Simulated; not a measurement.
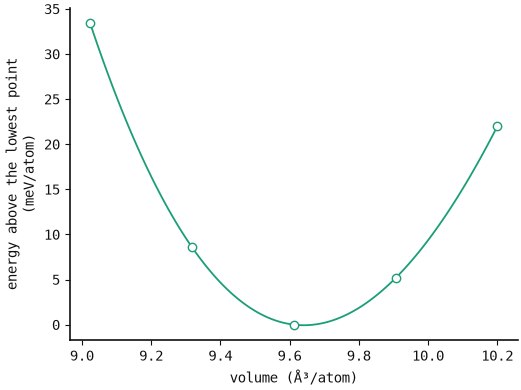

The picture above shows the energy above the lowest point against volume for TiO, space group Fm-3m (No. 225) (one of a set of cubic test structures, which need not be the stable phase).

Computed with a development build: equation of state of a cubic crystal from periodic Kohn-Sham density functional theory without spin, third-order Birch-Murnaghan fit to the free energies; pressure corrected for the finite basis. Level: r2SCAN.

structure type rock salt; atoms in cell 2; space group number 225; lattice centring face-centred primitive; k mesh 14×14×14; occupation method Fermi–Dirac; occupation width 0.1 eV; wave cutoff 1050 eV; datasets hand-made PAW; density tolerance 1e−09 eV; bands 13; density cutoff ratio 5; search for lower states default; xc grid level 2.

From this curve and the settings, what does the calculation give for the pressure at the same points?

The pressure falls from 18.5 GPa at volume 9.02 Å³/atom to −12.0 GPa at 10.20 Å³/atom, and changes sign near 9.64 Å³/atom.

| volume (Å³/atom) | pressure (GPa) |
| --- | --- |
| 9.02 | 18.5 |
| 9.32 | 8.9 |
| 9.61 | 0.7 |
| 9.91 | −6.2 |
| 10.20 | −12.0 |
